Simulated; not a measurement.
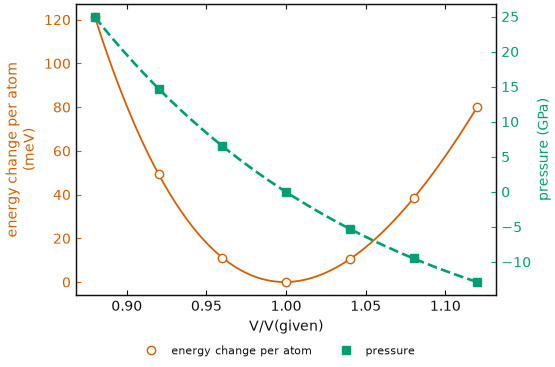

Computed with an electronic-structure code: plane-wave DFT, scalar-relativistic PAW made under PBE with cores redone for the functional, no dispersion; the given relaxed cell is scaled uniformly, energy at zero smearing counts from the unscaled cell, pressure at the given Fermi-Dirac smearing is positive in compression. Level: revPBE, spin-polarised. The state reached is without moments.

```
       setting     value
   wave cutoff    420 eV
smearing width   0.05 eV
        k mesh  13×13×13
```

Cell as given: a = 3.467 Å, b = 3.467 Å, c = 3.467 Å, α = 60.00°, β = 60.00°, γ = 60.00°; 2 atoms.

Figure. Energy change per atom and pressure against V/V(given) for Fe, space group Fd-3m (No. 227).

V(given) is 14.73 Å³/atom.

A third-order Birch–Murnaghan fit gives V0 = 14.72 Å³/atom, B0 = 147 GPa and B′ = 4.5. The energy change per atom is 121 meV at V/V(given) 0.88 and 80 meV at 1.12; the lowest computed point is at V/V(given) 1.00 (0 meV), in a single well. The pressure falls from 24.91 GPa at V/V(given) 0.88 to −12.88 GPa at 1.12, and changes sign near 1.00.

Limits of the calculation: search for a lower magnetic state is off.

Timing: 7 timed runs behind this (revPBE equation of state; inputs of 2 atoms) took 4.3 to 6.2 s of wall time each (median 5.2 s), on 2 threads of AMD EPYC 7R43 (Zen 3). The hosts were shared, and the program was a development build.
